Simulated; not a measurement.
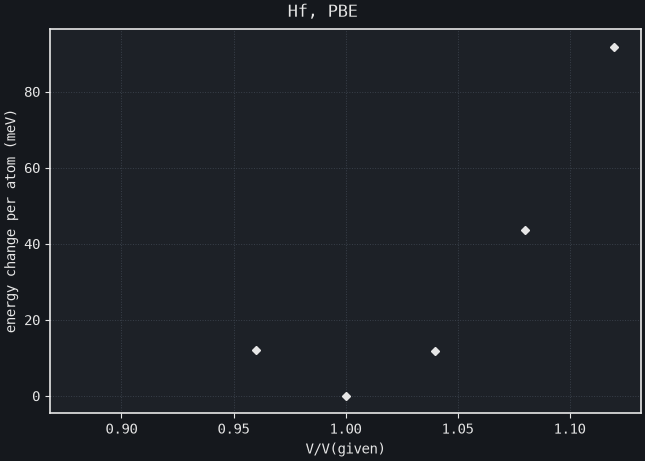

The plot gives the computed energy change per atom against V/V(given) for Hf, space group P6/mmm (No. 191).

Starting cell:
```xyz
3
Lattice="4.9946 0.0000 0.0000 -2.4973 4.3254 0.0000 0.0000 0.0000 3.1017" Properties=species:S:1:pos:R:3 pbc="T T T"
Hf    0.0000    0.0000    3.1017
Hf    0.0000    2.8836    1.5508
Hf    2.4973    1.4418    1.5508
```

Computed with an electronic-structure code: plane-wave DFT, scalar-relativistic PAW made under PBE with cores redone for the functional, no dispersion; the given relaxed cell is scaled uniformly, energy at zero smearing counts from the unscaled cell, pressure at the given Fermi-Dirac smearing is positive in compression. Level: PBE, no spin polarisation.

| setting | value |
| --- | --- |
| wave cutoff | 420 eV |
| smearing width | 0.1 eV |
| k mesh | 10×10×13 |

V(given) is 22.34 Å³/atom.

The points at V/V(given) 0.88 and 0.92 are left out of the plot. What values does the calculation give there?

```tsv
V/V(given)	energy change per atom (meV)
0.88	128
0.92	53
```

Time and hardware: 7 timed runs behind this (PBE equation of state; inputs of 3 atoms) took 25 to 30 s of wall time each (median 27 s), on one thread (processor not recorded). The program was a development build.
